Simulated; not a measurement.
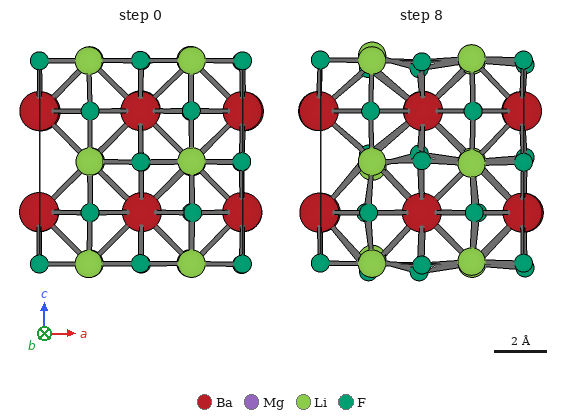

The structure of a defect cell of composition Ba₇MgLi₈F₂₃ (cell charge −1) before (left) and after (right) a relaxation, at one scale.

The picture is a ball-and-stick view of the cell of the calculation (origin shifted), seen along the b axis.

Level of theory: DFT, PBEsol, PAW, plane waves. (plane-wave cutoff 420 eV; k-point mesh 1 × 1 × 1; mesh shifted by (0.25, 0.25, 0.25); no spin polarisation; atoms relaxed in a fixed cell; force threshold 0.03 eV/Å; at most 80 steps)

> Summarise the run.

An F atom moves most: 0.35 Å along [−1 −1 3]. Largest moves by element: F 0.35 Å, Li 0.20 Å, Ba 0.15 Å, Mg 0.10 Å. The cell stays as it was. Near-neighbour distances that change, for instance: F–Mg 2.812 → 3.192 Å, F–Mg 2.823 → 3.179 Å, F–Mg 2.843 → 3.187 Å, F–Mg 2.804 → 3.126 Å. Bond angles that change, for instance: F–Li–F 179.2° → 153.8°, F–Li–F 178.3° → 153.7°, Li–F–Li 178.3° → 154.5°. After 8 geometry steps the energy has fallen by 1.358 eV per cell of the calculation. Largest force component: 0.59 eV/Å at the start, 0.021 eV/Å at the end.

Limits of the set-up: the periodic images lie only 7.9 Å apart, so the values are limited by the cell's size; the cell is charged, on a uniform background, and energies carry no finite-size correction.

Run time: the PBEsol relaxation behind this (39 atoms in its input) took 28 s of wall time on 7 threads of Arm Neoverse V2. The command was `dft run in.yaml --threads 7 --pin off --max-ram 13300MiB --runs-dir r --events-out ev --progress --plain`. The host was shared, and the program was a development build.
